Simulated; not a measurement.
# How much does Rh in Ru(0001), 2x2 scatter?, part 2 of 3

Wanted: the reflection from a plane of defects, Rh in Ru(0001), 2x2, and the resistivity it implies.

unnamed code; plane-wave DFT, PBE, PAW files; ballistic transport by layer matching (Landauer), zero bias; PAW set soft_1 (the session's first sound run).

So far, resistivity per at.% scaled from this dense plane, with the factor 3/4 for isotropic scattering (µΩ cm): step 3 (resistance at ideal sites) 0.726.

**4. Relaxing the neighbours**

The neighbours of the defect are let go while the lead's layers stay on their sites, since a lead must repeat to 0.01 Å.

This step: plane-wave DFT, PBE, PAW files; relaxation with the lead's layers held; PAW set soft_1.

File input.yaml:

```yaml
crystal:
  lattice:
    - [5.4116, 0.0, 0.0]
    - [-2.7058, 4.6865830751, 0.0]
    - [0.0, 0.0, 34.2552]
  atoms:
    - { symbol: Ru, position: [0.1666666667, 0.3333333333, 0.03125] }
    - { symbol: Ru, position: [0.1666666667, 0.8333333333, 0.03125] }
    - { symbol: Ru, position: [0.6666666667, 0.3333333333, 0.03125] }
    - { symbol: Ru, position: [0.6666666667, 0.8333333333, 0.03125] }
    - { symbol: Ru, position: [0.3333333333, 0.1666666667, 0.09375] }
    - { symbol: Ru, position: [0.3333333333, 0.6666666667, 0.09375] }
    - { symbol: Ru, position: [0.8333333333, 0.1666666667, 0.09375] }
    - { symbol: Ru, position: [0.8333333333, 0.6666666667, 0.09375] }
    - { symbol: Ru, position: [0.1666666667, 0.3333333333, 0.15625] }
    - { symbol: Ru, position: [0.1666666667, 0.8333333333, 0.15625] }
    - { symbol: Ru, position: [0.6666666667, 0.3333333333, 0.15625] }
    - { symbol: Ru, position: [0.6666666667, 0.8333333333, 0.15625] }
    - { symbol: Ru, position: [0.3333333333, 0.1666666667, 0.21875] }
    - { symbol: Ru, position: [0.3333333333, 0.6666666667, 0.21875] }
    - { symbol: Ru, position: [0.8333333333, 0.1666666667, 0.21875] }
    - { symbol: Ru, position: [0.8333333333, 0.6666666667, 0.21875] }
    - { symbol: Ru, position: [0.1666666667, 0.3333333333, 0.28125] }
    - { symbol: Ru, position: [0.1666666667, 0.8333333333, 0.28125] }
    - { symbol: Ru, position: [0.6666666667, 0.3333333333, 0.28125] }
    - { symbol: Ru, position: [0.6666666667, 0.8333333333, 0.28125] }
    - { symbol: Ru, position: [0.3333333333, 0.1666666667, 0.34375] }
    - { symbol: Ru, position: [0.3333333333, 0.6666666667, 0.34375] }
    - { symbol: Ru, position: [0.8333333333, 0.1666666667, 0.34375] }
    - { symbol: Ru, position: [0.8333333333, 0.6666666667, 0.34375] }
    - { symbol: Ru, position: [0.1666666667, 0.3333333333, 0.40625] }
    - { symbol: Ru, position: [0.1666666667, 0.8333333333, 0.40625] }
    - { symbol: Ru, position: [0.6666666667, 0.3333333333, 0.40625] }
    - { symbol: Ru, position: [0.6666666667, 0.8333333333, 0.40625] }
    - { symbol: Ru, position: [0.3333333333, 0.1666666667, 0.46875] }
    - { symbol: Ru, position: [0.3333333333, 0.6666666667, 0.46875] }
    - { symbol: Ru, position: [0.8333333333, 0.1666666667, 0.46875] }
    - { symbol: Ru, position: [0.8333333333, 0.6666666667, 0.46875] }
    - { symbol: Rh, position: [0.1666666667, 0.3333333333, 0.53125] }
    - { symbol: Ru, position: [0.1666666667, 0.8333333333, 0.53125] }
    - { symbol: Ru, position: [0.6666666667, 0.3333333333, 0.53125] }
    - { symbol: Ru, position: [0.6666666667, 0.8333333333, 0.53125] }
    - { symbol: Ru, position: [0.3333333333, 0.1666666667, 0.59375] }
    - { symbol: Ru, position: [0.3333333333, 0.6666666667, 0.59375] }
    - { symbol: Ru, position: [0.8333333333, 0.1666666667, 0.59375] }
    - { symbol: Ru, position: [0.8333333333, 0.6666666667, 0.59375] }
    - { symbol: Ru, position: [0.1666666667, 0.3333333333, 0.65625] }
    - { symbol: Ru, position: [0.1666666667, 0.8333333333, 0.65625] }
    - { symbol: Ru, position: [0.6666666667, 0.3333333333, 0.65625] }
    - { symbol: Ru, position: [0.6666666667, 0.8333333333, 0.65625] }
    - { symbol: Ru, position: [0.3333333333, 0.1666666667, 0.71875] }
    - { symbol: Ru, position: [0.3333333333, 0.6666666667, 0.71875] }
    - { symbol: Ru, position: [0.8333333333, 0.1666666667, 0.71875] }
    - { symbol: Ru, position: [0.8333333333, 0.6666666667, 0.71875] }
    - { symbol: Ru, position: [0.1666666667, 0.3333333333, 0.78125] }
    - { symbol: Ru, position: [0.1666666667, 0.8333333333, 0.78125] }
    - { symbol: Ru, position: [0.6666666667, 0.3333333333, 0.78125] }
    - { symbol: Ru, position: [0.6666666667, 0.8333333333, 0.78125] }
    - { symbol: Ru, position: [0.3333333333, 0.1666666667, 0.84375] }
    - { symbol: Ru, position: [0.3333333333, 0.6666666667, 0.84375] }
    - { symbol: Ru, position: [0.8333333333, 0.1666666667, 0.84375] }
    - { symbol: Ru, position: [0.8333333333, 0.6666666667, 0.84375] }
    - { symbol: Ru, position: [0.1666666667, 0.3333333333, 0.90625] }
    - { symbol: Ru, position: [0.1666666667, 0.8333333333, 0.90625] }
    - { symbol: Ru, position: [0.6666666667, 0.3333333333, 0.90625] }
    - { symbol: Ru, position: [0.6666666667, 0.8333333333, 0.90625] }
    - { symbol: Ru, position: [0.3333333333, 0.1666666667, 0.96875] }
    - { symbol: Ru, position: [0.3333333333, 0.6666666667, 0.96875] }
    - { symbol: Ru, position: [0.8333333333, 0.1666666667, 0.96875] }
    - { symbol: Ru, position: [0.8333333333, 0.6666666667, 0.96875] }
kpoints:
  mp_grid: { grid: [5, 5, 1] }
hamiltonian:
  xc: pbe
  pseudopotentials: { kind: paw, paw: { folder: soft_1 } }
scf:
  occupations: { method: fermi_dirac, width: 0.1 }
relax:
  f_tol: 0.03
  max_steps: 40
  constraints:
    - { sites: [0, 1, 2, 3, 4, 5, 6, 7, 8, 9, 10, 11, 12, 13, 14, 15, 16, 17, 18, 19, 44, 45, 46, 47, 48, 49, 50, 51, 52, 53, 54, 55, 56, 57, 58, 59, 60, 61, 62, 63] }
```

Started as:

```
$ dft run input.yaml --threads 4 --pin off --max-ram 15360MiB --backend cpu --events-out ev --progress --plain --runs-dir out
```

Numbers of over 12 decimals in the logs are rounded to 6 here.

The log of the run:

```text
Warning: crystal.symmetry: narrowed to the stabiliser of the relax constraints — unitary ops 12 → 6; lowered at sites 20, 21, 22, 23, 44, 45, 46, 47 (the operations that carried what is held of a site onto what its image site leaves free; the constrained walk keeps no symmetry that its constraints do not admit)
[...]
Crystal: 64 atoms, lattice volume = 868.777 Å³
Basis set: ecut = 420 eV, 16909 PW (Γ), exchange–correlation on 80×80×480 points (8 copies of the dense FFT grid, shifted against one another)
Bands: 615, of which v1, the nominal top of the filled ones, is band 513 counted from 1 (512 counted from 0)
Symmetry: 6 space group operations
k-points: 5 of 25 (time reversal used)
[...]
SCF iter   1: F=—  HF=-376811.891412 eV  |F-HF|=—  |Δ(HF+E_count)|=         —  Δρ=1.31e-1  dr2=2.65e3  ethr=3.10e-3  ⟨swp⟩=5.0  Hψ=9992  notcnv=0
[...]
SCF iter   8: F=-376763.434969 eV  HF=-376763.434981 eV  |F-HF|=1.21e-5  |Δ(HF+E_count)|=   5.69e-6  Δρ=1.68e-5  dr2=1.32e-5  ethr=2.20e-9  ⟨swp⟩=3.0  Hψ=8214  notcnv=0
SCF 1 converged in 8 iterations: F = -376763.434969 eV  dr2 = 1.32e-5
[...]
relax step   1: F+E_penalty+E_count = -376763.43496907 eV  Δ(F+E_penalty+E_count) = +0.000e0 eV  max|allowed force component| = 2.099e-1 eV/Å  Δτ_max = 0.0000 Å  (8 SCF iters, dr2 threshold 2.25e-5 eV, accepted)
[...]
iter 1 solved again at ethr=3.33e-6 eV; its pass at ethr=3.10e-3 eV (dr2=3.41e-2 eV) is discarded
[...]
SCF iter   6: F=-376763.443621 eV  HF=-376763.443621 eV  |F-HF|=4.14e-8  |Δ(HF+E_count)|=   6.36e-8  Δρ=1.61e-6  dr2=5.32e-8  ethr=2.69e-10  ⟨swp⟩=3.0  Hψ=6560  notcnv=0
SCF 2 converged in 6 iterations: F = -376763.443621 eV  dr2 = 5.32e-8
relax step   2: F+E_penalty+E_count = -376763.44362089 eV  Δ(F+E_penalty+E_count) = -8.652e-3 eV  max|allowed force component| = 5.827e-2 eV/Å  Δτ_max = 0.0203 Å  (6 SCF iters, dr2 threshold 2.75e-6 eV, accepted)
SCF iter   1: F=—  HF=-376763.443558 eV  |F-HF|=—  |Δ(HF+E_count)|=         —  Δρ=4.16e-4  dr2=6.90e-3  ethr=3.48e-6  ⟨swp⟩=2.4  Hψ=5247  notcnv=0  defer=38
[...]
SCF iter   6: F=-376763.444914 eV  HF=-376763.444914 eV  |F-HF|=1.34e-9  |Δ(HF+E_count)|=   3.54e-8  Δρ=6.87e-7  dr2=3.63e-9  ethr=9.76e-12  ⟨swp⟩=2.0  Hψ=7792  notcnv=0
SCF 3 converged in 6 iterations: F = -376763.444914 eV  dr2 = 3.63e-9
relax step   3: F+E_penalty+E_count = -376763.44491390 eV  Δ(F+E_penalty+E_count) = -1.293e-3 eV  max|allowed force component| = 7.491e-3 eV/Å  Δτ_max = 0.0056 Å  (6 SCF iters, accepted)
SCF converged after 6 iterations
Free energy (F): -376763.444914 eV
[...]
Internal energy: -376761.338744 eV  (E = F + TS)
E sigma→0 (E₀):  -376762.391829 eV
Entropy (-TS):   -2.106170 eV (-32.909 meV/atom)
Fermi energy:    23.358764 eV
[...]
--- Forces (eV/Å), atoms counted from 1 ---
  atom   1  Ru     0.00000000     0.00000000     0.00043977
  atom   2  Ru     0.00239007     0.00137991    -0.00006547
  atom   3  Ru     0.00000000    -0.00275981    -0.00006547
  atom   4  Ru    -0.00239007     0.00137991    -0.00006547
  atom   5  Ru     0.00103064    -0.00059504    -0.00447303
  atom   6  Ru     0.00000000     0.00119008    -0.00447303
  atom   7  Ru    -0.00103064    -0.00059504    -0.00447303
  atom   8  Ru     0.00000000    -0.00000000     0.00190249
  atom   9  Ru     0.00000000     0.00000000     0.01687865
  atom  10  Ru     0.00123794     0.00071473     0.00465058
  atom  11  Ru     0.00000000    -0.00142945     0.00465058
  atom  12  Ru    -0.00123794     0.00071473     0.00465058
  atom  13  Ru     0.00362417    -0.00209242    -0.00895728
  atom  14  Ru     0.00000000     0.00418483    -0.00895728
  atom  15  Ru    -0.00362417    -0.00209242    -0.00895728
  atom  16  Ru     0.00000000    -0.00000000     0.01006277
  atom  17  Ru     0.00000000     0.00000000     0.00999025
  atom  18  Ru     0.00144639     0.00083507    -0.02082196
  atom  19  Ru     0.00000000    -0.00167015    -0.02082196
  atom  20  Ru    -0.00144639     0.00083507    -0.02082196
  atom  21  Ru     0.00105186    -0.00060729    -0.00451056
  atom  22  Ru     0.00000000     0.00121458    -0.00451056
  atom  23  Ru    -0.00105186    -0.00060729    -0.00451056
  atom  24  Ru    -0.00000000    -0.00000000    -0.00054723
  atom  25  Ru     0.00000000     0.00000000     0.00246460
  atom  26  Ru    -0.00035730    -0.00020629    -0.00441268
  atom  27  Ru    -0.00000000     0.00041258    -0.00441268
  atom  28  Ru     0.00035730    -0.00020629    -0.00441268
  atom  29  Ru    -0.00042072     0.00024290     0.00067602
  atom  30  Ru     0.00000000    -0.00048580     0.00067602
  atom  31  Ru     0.00042072     0.00024290     0.00067602
  atom  32  Ru     0.00000000    -0.00000000     0.00428895
  atom  33  Rh     0.00000000     0.00000000     0.00094216
  atom  34  Ru     0.00648782     0.00374574    -0.00017059
  atom  35  Ru     0.00000000    -0.00749149    -0.00017059
  atom  36  Ru    -0.00648782     0.00374574    -0.00017059
  atom  37  Ru    -0.00025859     0.00014930    -0.00142480
  atom  38  Ru     0.00000000    -0.00029859    -0.00142480
  atom  39  Ru     0.00025859     0.00014930    -0.00142480
  atom  40  Ru     0.00000000    -0.00000000    -0.00311264
[...]
atom  53  Ru     0.00335623    -0.00193772     0.00739918
  atom  54  Ru     0.00000000     0.00387544     0.00739918
  atom  55  Ru    -0.00335623    -0.00193772     0.00739918
  atom  56  Ru     0.00000000    -0.00000000    -0.00764743
  atom  57  Ru     0.00000000     0.00000000    -0.01453588
  atom  58  Ru     0.00128060     0.00073935    -0.00569872
  atom  59  Ru     0.00000000    -0.00147871    -0.00569872
  atom  60  Ru    -0.00128060     0.00073935    -0.00569872
  atom  61  Ru     0.00089157    -0.00051475     0.00388975
  atom  62  Ru     0.00000000     0.00102950     0.00388975
  atom  63  Ru    -0.00089157    -0.00051475     0.00388975
  atom  64  Ru     0.00000000    -0.00000000    -0.00011597
  max |Σ_I F_I| component: 2.44e-5 eV/Å
--- Relaxed structure (3 steps of the walk, 3 accepted, 0 SCFs on fresh bases) ---
  F+E_penalty+E_count = -376763.44491390 eV   max|allowed force component| = 7.491e-3 eV/Å
  atoms:
    - { symbol: Ru, position: [0.166667, 0.333333, 0.03125] }
    - { symbol: Ru, position: [0.166667, 0.833333, 0.03125] }
    - { symbol: Ru, position: [0.666667, 0.333333, 0.03125] }
    - { symbol: Ru, position: [0.666667, 0.833333, 0.03125] }
    - { symbol: Ru, position: [0.333333, 0.166667, 0.093750] }
    - { symbol: Ru, position: [0.333333, 0.666667, 0.093750] }
    - { symbol: Ru, position: [0.833333, 0.166667, 0.093750] }
    - { symbol: Ru, position: [0.833333, 0.666667, 0.093750] }
    - { symbol: Ru, position: [0.166667, 0.333333, 0.15625] }
    - { symbol: Ru, position: [0.166667, 0.833333, 0.15625] }
    - { symbol: Ru, position: [0.666667, 0.333333, 0.15625] }
    - { symbol: Ru, position: [0.666667, 0.833333, 0.15625] }
    - { symbol: Ru, position: [0.333333, 0.166667, 0.218750] }
    - { symbol: Ru, position: [0.333333, 0.666667, 0.218750] }
    - { symbol: Ru, position: [0.833333, 0.166667, 0.218750] }
    - { symbol: Ru, position: [0.833333, 0.666667, 0.218750] }
    - { symbol: Ru, position: [0.166667, 0.333333, 0.28125] }
    - { symbol: Ru, position: [0.166667, 0.833333, 0.28125] }
    - { symbol: Ru, position: [0.666667, 0.333333, 0.28125] }
    - { symbol: Ru, position: [0.666667, 0.833333, 0.28125] }
    - { symbol: Ru, position: [0.333369, 0.166631, 0.343704] }
    - { symbol: Ru, position: [0.333369, 0.666737, 0.343704] }
    - { symbol: Ru, position: [0.833263, 0.166631, 0.343704] }
    - { symbol: Ru, position: [0.833333, 0.666667, 0.343841] }
    - { symbol: Ru, position: [0.166667, 0.333333, 0.406136] }
    - { symbol: Ru, position: [0.167023, 0.833512, 0.406274] }
    - { symbol: Ru, position: [0.666488, 0.332977, 0.406274] }
    - { symbol: Ru, position: [0.666488, 0.833512, 0.406274] }
    - { symbol: Ru, position: [0.333466, 0.166534, 0.468322] }
    - { symbol: Ru, position: [0.333466, 0.666931, 0.468322] }
    - { symbol: Ru, position: [0.833069, 0.166534, 0.468322] }
    - { symbol: Ru, position: [0.833333, 0.666667, 0.468828] }
    - { symbol: Rh, position: [0.166667, 0.333333, 0.531250] }
    - { symbol: Ru, position: [0.167712, 0.833856, 0.531246] }
    - { symbol: Ru, position: [0.666144, 0.332288, 0.531246] }
    - { symbol: Ru, position: [0.666144, 0.833856, 0.531246] }
    - { symbol: Ru, position: [0.333475, 0.166525, 0.594172] }
    - { symbol: Ru, position: [0.333475, 0.666949, 0.594172] }
    - { symbol: Ru, position: [0.833051, 0.166525, 0.594172] }
    - { symbol: Ru, position: [0.833333, 0.666667, 0.593668] }
    - { symbol: Ru, position: [0.166667, 0.333333, 0.656345] }
[...]
- { symbol: Ru, position: [0.333333, 0.166667, 0.84375] }
    - { symbol: Ru, position: [0.333333, 0.666667, 0.84375] }
    - { symbol: Ru, position: [0.833333, 0.166667, 0.84375] }
    - { symbol: Ru, position: [0.833333, 0.666667, 0.84375] }
    - { symbol: Ru, position: [0.166667, 0.333333, 0.906250] }
    - { symbol: Ru, position: [0.166667, 0.833333, 0.906250] }
    - { symbol: Ru, position: [0.666667, 0.333333, 0.906250] }
    - { symbol: Ru, position: [0.666667, 0.833333, 0.906250] }
    - { symbol: Ru, position: [0.333333, 0.166667, 0.96875] }
    - { symbol: Ru, position: [0.333333, 0.666667, 0.96875] }
    - { symbol: Ru, position: [0.833333, 0.166667, 0.96875] }
    - { symbol: Ru, position: [0.833333, 0.666667, 0.96875] }
```

The job ended after 7 min (4 threads of Arm Neoverse V1, shared host; peak memory 8.1 GiB).

The steps of the relaxation:

```tsv
step	energy less that of the first step (eV)	largest force component (eV/Å)
1	0.0000	0.2099
2	-0.0087	0.0583
3	-0.0099	0.0075
```

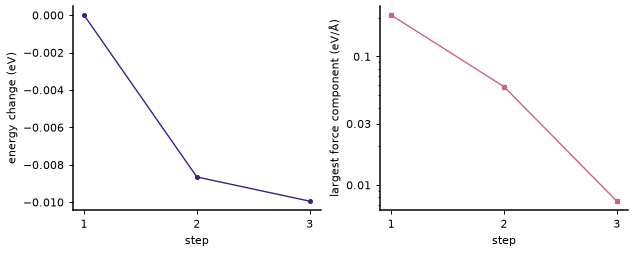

Energy and largest force along the relaxation.

The atoms that moved most (Å):

```tsv
atom	dx	dy	dz	length
Ru30	0.000	0.001	-0.015	0.015
Ru29	0.001	-0.001	-0.015	0.015
Ru31	-0.001	-0.001	-0.015	0.015
Ru38	0.000	0.001	0.014	0.015
Ru39	-0.001	-0.001	0.014	0.015
Ru37	0.001	-0.001	0.014	0.015
```

Numbers from this step:

```yaml
free_energy: -376763.4449 eV
energy_at_zero_smearing: -376762.3918 eV
```

The largest force component on a free atom ends at 0.0075 eV/Å, under the tolerance of 0.03, after 3 steps.

(Part 2 of 3 ends here.)

[Logs are printed without paths, hosts, clocks, repeated set-up lines and the standing remarks that a program may print on its own settings, such as how far it seeks lower states.]

[Hosts, paths, dates, database ids (printed as entryN), source tags and the programs' standing remarks are cut or masked in the printed files.]
